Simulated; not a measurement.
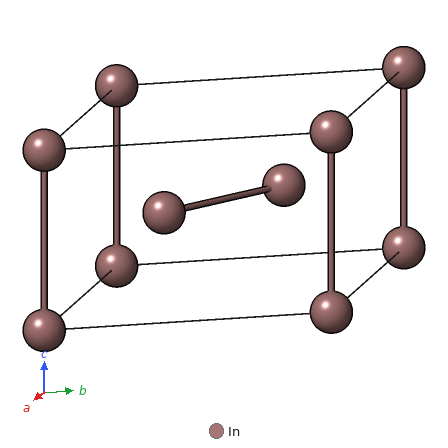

System: In, space group P6/mmm (No. 191). The picture shows the conventional cell.

Starting cell:
```
CELL_PARAMETERS angstrom
5.31171 0.00000 0.00000
-2.65586 4.60008 0.00000
0.00000 0.00000 3.28574
ATOMIC_POSITIONS crystal
In 0.00000 0.00000 0.00000
In 0.33333 0.66667 0.50000
In 0.66667 0.33333 0.50000
```

Method: plane-wave DFT, scalar-relativistic PAW made under PBE with cores redone for the functional, no dispersion; the given relaxed cell is scaled uniformly, energy at zero smearing counts from the unscaled cell, pressure at the given Fermi-Dirac smearing is positive in compression. Level: r2SCAN, no spin polarisation.

wave cutoff 500 eV; smearing width 0.1 eV; k mesh 8×8×11.

V(given) is 26.76 Å³/atom.

What does the calculation give for the energy change per atom and pressure against V/V(given)? The V/V(given) takes the values 0.88, 0.92, 0.96, 1.00, 1.04, 1.08, 1.12.

A third-order Birch–Murnaghan fit gives V0 = 26.75 Å³/atom, B0 = 39.3 GPa and B′ = 5.4. The energy change per atom is 61.78 meV at V/V(given) 0.88 and 37.26 meV at 1.12; the lowest computed point is at V/V(given) 1.00 (0.00 meV). The pressure falls from 7.14 GPa at V/V(given) 0.88 to −3.25 GPa at 1.12, and changes sign near 1.00.

```csv
V/V(given),energy change per atom (meV),pressure (GPa)
0.88,61.78,7.14
0.92,24.91,4.15
0.96,5.65,1.83
1.00,0.00,0.03
1.04,4.88,-1.36
1.08,17.95,-2.44
1.12,37.26,-3.25
```

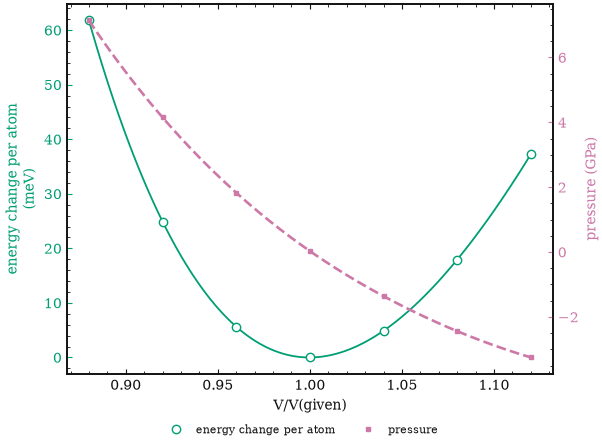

Cost: 7 timed runs behind this (r2SCAN equation of state; inputs of 3 atoms) needed 19 to 30 s of wall time each (median 23 s), on one thread of Intel Xeon Platinum 8259CL (Skylake/Cascade Lake). Launch command: `dft run input.yaml --threads 1 --pin off --max-ram 3584MiB --backend cpu --events-out ev --progress --plain --runs-dir out`. The hosts were shared, so the times are rough. The program was a development build.
